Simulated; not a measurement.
**Al3InAs4: density, localisation and related maps**

```
CELL_PARAMETERS angstrom
4.12522 0.00000 0.00000
0.00000 4.12522 0.00000
0.00000 0.00000 11.69310
ATOMIC_POSITIONS crystal
Al 0.00000 0.00000 0.74083
Al 0.50000 0.50000 0.50000
Al 0.00000 0.00000 0.25917
In 0.50000 0.50000 0.00000
As 0.50000 0.00000 0.62038
As 0.00000 0.50000 0.37962
As 0.50000 0.00000 0.14072
As 0.00000 0.50000 0.85928
```

Space group P-4m2; a structure generated by program, which may or may not match a known phase.

All numbers below come from DFT PBE, scalar-relativistic, plane waves, PAW.

In a PAW calculation such maps are meaningful between the atoms, not at the nuclei.

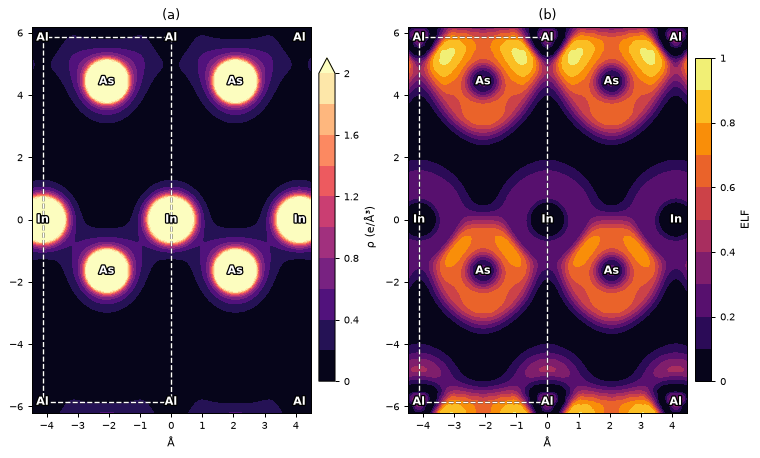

Figure 1. (a) valence charge density (pseudo); (b) ELF on the (010) plane of the conventional cell.

Q: Interpret the plot.

A:
- The section cuts through Al, In and As sites.
- Al–As (2.50 Å): ρ is about 0.45 e/Å³ halfway; the ELF peaks at about 0.95 between the atoms (a shared electron pair).
- In–As (2.64 Å): the density is about 0.41 e/Å³ at the midpoint; the ELF peaks at about 0.75 between the atoms.
- Between the atoms the lowest density in this plane is 0.01 e/Å³.

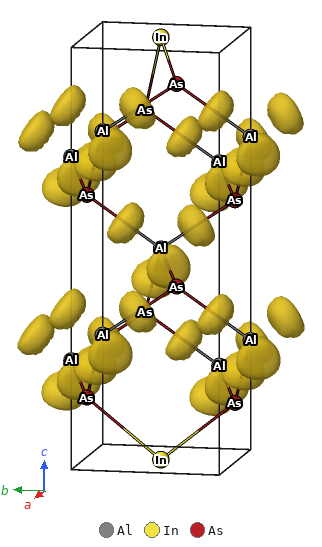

Figure 2. Isosurface of the ELF at 0.8 (yellow), seen at an oblique angle. Only the valence region is drawn (cores and ρ < 0.01 e/Å³ removed). Sticks mark near contacts.

Q: Describe the localisation domains.

A: The ELF exceeds this value in twelve regions between bonded Al–As atoms (shared pairs), counted in one cell of 8 atoms. Regions shared between cells count once.


Al–As (2.48 Å): the ELF peaks at about 0.90 between the atoms, as expected for localised, covalent bonding.

Q: Which way does charge flow, and how much by Bader's partition?

A: Electrons move from Al and In towards As. Bader charges: Al +1.93, In +0.75 and As −1.92 to −1.35 e.

Q: Does the calculation make it a metal, or give it a gap?

A: It is gapped, with a Kohn–Sham gap of 1.0 eV on the k-point mesh, an upper bound to the gap of this method.

Timing: the PBE single point behind this (8 atoms in its input) needed 63 s (wall time) on 4 threads of Intel Xeon Platinum 8375C (Ice Lake), with a peak memory of 1.3 GiB. Launch command: `dft run input.yaml --threads 4 --pin off --max-ram 8192MiB --backend cpu --events-out ev --progress --plain --runs-dir out`. The host was shared, and the program was a development build.
